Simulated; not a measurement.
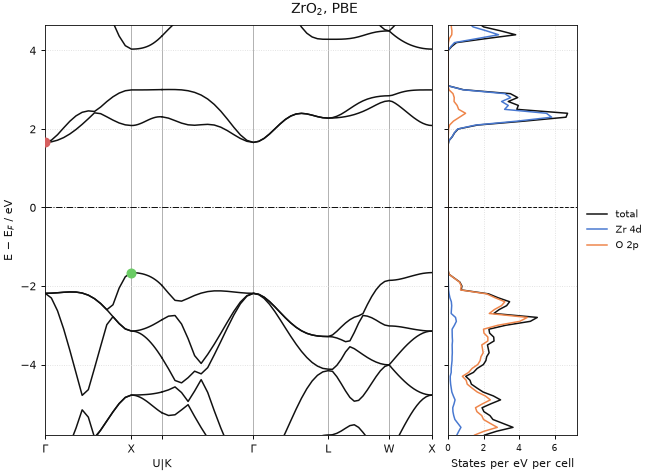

Band structure and density of states of ZrO₂, space group Fm-3m, 3 atoms in the cell. Level of theory: DFT PBE, scalar-relativistic, plane waves, PAW, no spin polarisation, 8×8×8 k mesh, 420 eV cutoff, Gaussian smearing of 0.02 eV. Energies are counted from the Fermi level. The partial curves are projected on Löwdin-orthogonalised atomic shells.

The material is gapped. The gap along this path is 3.32 eV and indirect, from the valence-band top at X to the conduction-band bottom at Γ; the smallest direct gap is 3.75 eV, at X. The top valence level at X is a single band, not degenerate (spin aside). The top valence band spans 1.6 eV and the lowest conduction band 1.1 eV. The direct gaps are 3.84 eV at Γ, 5.56 eV at L and 3.75 eV at X.

Cost: the PBE single point behind this (3 atoms in its input) took 20 s of wall time on one thread of Intel Xeon at 2.7 GHz, with a peak memory of 0.34 GiB. The host was shared with other jobs. The program was a development build.
